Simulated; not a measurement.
System: P (space group Fm-3m).

Computed with an electronic-structure code: plane-wave DFT, scalar-relativistic PAW made under PBE with cores redone for the functional, no dispersion; the given relaxed cell is scaled uniformly, energy at zero smearing counts from the unscaled cell, pressure at the given Fermi-Dirac smearing is positive in compression. All runs: no spin polarisation.

- smearing width: 0.1 eV
- k mesh: 16×16×16

Settings that differ: r2SCAN: wave cutoff 500 eV; PBE: wave cutoff 420 eV; V(given) differs: r2SCAN 14.64 Å³/atom, PBE 14.55 Å³/atom.

Describe the result: the energy change per atom against V/V(given), with one curve for each functional. The cases: r2SCAN; PBE.

The fitted equilibrium volumes, smallest first, are PBE 14.62, r2SCAN 14.74 Å³/atom. The fitted bulk moduli, smallest first, are r2SCAN 93.4, PBE 94.8 GPa.

r2SCAN:
```json
{"V/V(given)": "0.88", "energy change per atom (meV)": "79.86"}
{"V/V(given)": "0.92", "energy change per atom (meV)": "35.51"}
{"V/V(given)": "0.96", "energy change per atom (meV)": "9.73"}
{"V/V(given)": "1.00", "energy change per atom (meV)": "0.00"}
{"V/V(given)": "1.04", "energy change per atom (meV)": "4.36"}
{"V/V(given)": "1.08", "energy change per atom (meV)": "20.82"}
{"V/V(given)": "1.12", "energy change per atom (meV)": "47.34"}
```

PBE:
```json
{"V/V(given)": "0.88", "energy change per atom (meV)": "80.50"}
{"V/V(given)": "0.92", "energy change per atom (meV)": "35.03"}
{"V/V(given)": "0.96", "energy change per atom (meV)": "9.23"}
{"V/V(given)": "1.00", "energy change per atom (meV)": "0.00"}
{"V/V(given)": "1.04", "energy change per atom (meV)": "4.94"}
{"V/V(given)": "1.08", "energy change per atom (meV)": "21.79"}
{"V/V(given)": "1.12", "energy change per atom (meV)": "48.37"}
```

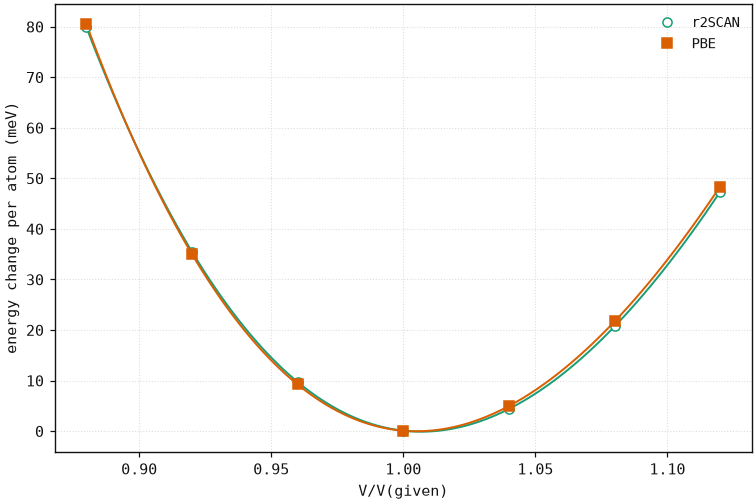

Wall-clock times: PBE equation of state (7 runs), 1.3 to 2.8 s each; r2SCAN equation of state (7 runs), 3.3 to 5 s each. They ran on one thread of Intel Xeon Platinum 8259CL (Skylake/Cascade Lake). Launch command: `dft run input.yaml --threads 1 --pin off --max-ram 3584MiB --backend cpu --events-out ev --progress --plain --runs-dir out`. The times give a sense of scale, and aren't a controlled comparison. The hosts were shared, and the program was a development build.
